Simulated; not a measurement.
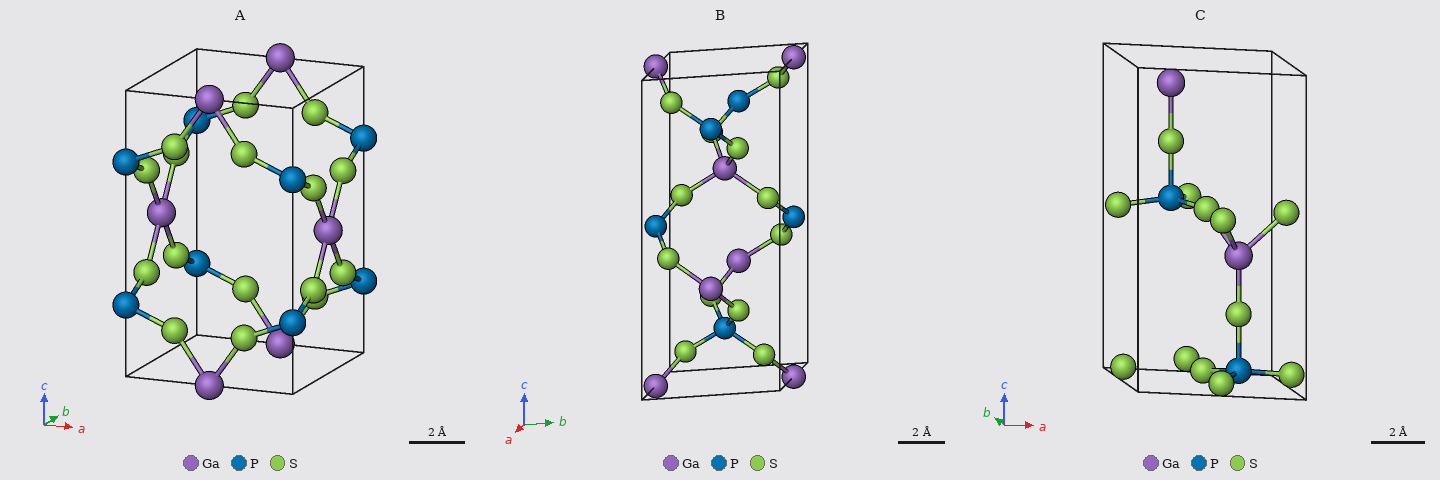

Three structures of GaPS4, each relaxed to rest (conventional cells in solid outline, small ones repeated, each panel with its own scale). Method: DFT PBE, scalar-relativistic, plane waves, PAW, without spin polarisation.

### Name the structure in each panel.

A: 12 atoms a cell on a primitive tetragonal lattice, P4_2/mmc; B: 18 atoms a cell on a primitive hexagonal lattice, P6_422; C: 12 atoms a cell on a primitive hexagonal lattice, P6_3mc.

### Which of these is lowest in energy, and how far above it do the others lie?

B, then C (+282 meV/atom) and A (+328 meV/atom), energies at zero smearing.

### Collect the results in a table.

| panel | structure | E − E(lowest) (meV/atom) | volume (Å³/atom) | gap (eV) |
| --- | --- | --- | --- | --- |
| B | P6_422 | 0 | 28.5 | 0.95 |
| C | P6_3mc | 282 | 40.2 | metal |
| A | P4_2/mmc | 328 | 40.6 | metal |

Some of these may be structure types tried for this composition rather than known phases, and the most stable form need not be among them. Gaps are taken on the k-mesh, the band path or extra points of each run.

Cost: 3 timed runs behind this (PBE cell relaxation; inputs of 12 to 18 atoms) needed 3.5 to 5.4 min of wall time each, on one thread of various Arm Neoverse and Intel Xeon processors. The hosts were shared, so the times are rough. The program was a development build.
